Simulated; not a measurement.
System: W, space group Fd-3m (No. 227).

The given structure:
```xyz
2
Lattice="0.0000 2.9161 2.9161 2.9161 0.0000 2.9161 2.9161 2.9161 0.0000" Properties=species:S:1:pos:R:3 pbc="T T T"
W     0.7290    0.7290    0.7290
W     5.1031    5.1031    5.1031
```

Method: plane-wave DFT, scalar-relativistic PAW made under PBE with cores redone for the functional, no dispersion; the given relaxed cell is scaled uniformly, energy at zero smearing counts from the unscaled cell, pressure at the given Fermi-Dirac smearing is positive in compression. Level: PBE, no spin polarisation.

wave cutoff 420 eV; smearing width 0.1 eV; k mesh 11×11×11.

V(given) is 24.80 Å³/atom.

What does the calculation give for the energy change per atom and pressure against V/V(given)? The V/V(given) takes the values 0.88, 0.92, 0.96, 1.00, 1.04, 1.08, 1.12.

A third-order Birch–Murnaghan fit gives V0 = 24.76 Å³/atom, B0 = 120 GPa and B′ = 3.8. The energy change per atom is 160 meV at V/V(given) 0.88 and 114 meV at 1.12; the lowest computed point is at V/V(given) 1.00 (0 meV). The pressure falls from 19.51 GPa at V/V(given) 0.88 to −10.95 GPa at 1.12, and changes sign near 1.00.

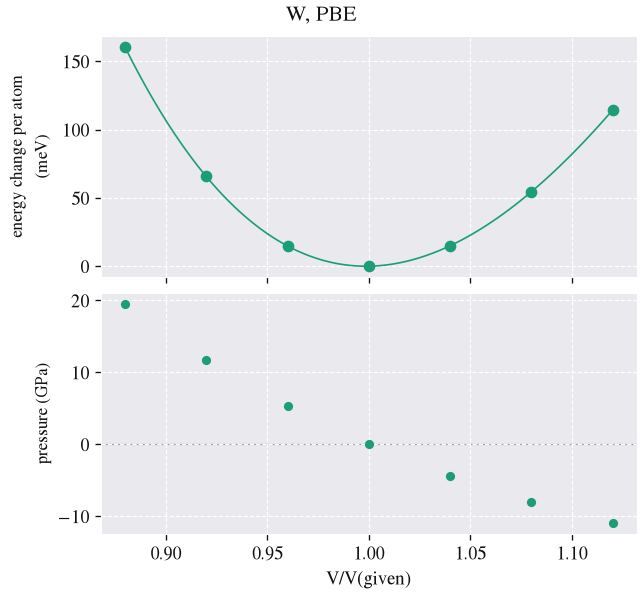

Cost: 7 timed runs behind this (PBE equation of state; inputs of 2 atoms) took 3.3 to 3.6 s of wall time each (median 3.5 s), on one thread of Intel Xeon Platinum 8259CL (Skylake/Cascade Lake). Launch command: `dft run input.yaml --threads 1 --pin off --max-ram 3584MiB --backend cpu --events-out ev --progress --plain --runs-dir out`. The hosts were shared, and the program was a development build.
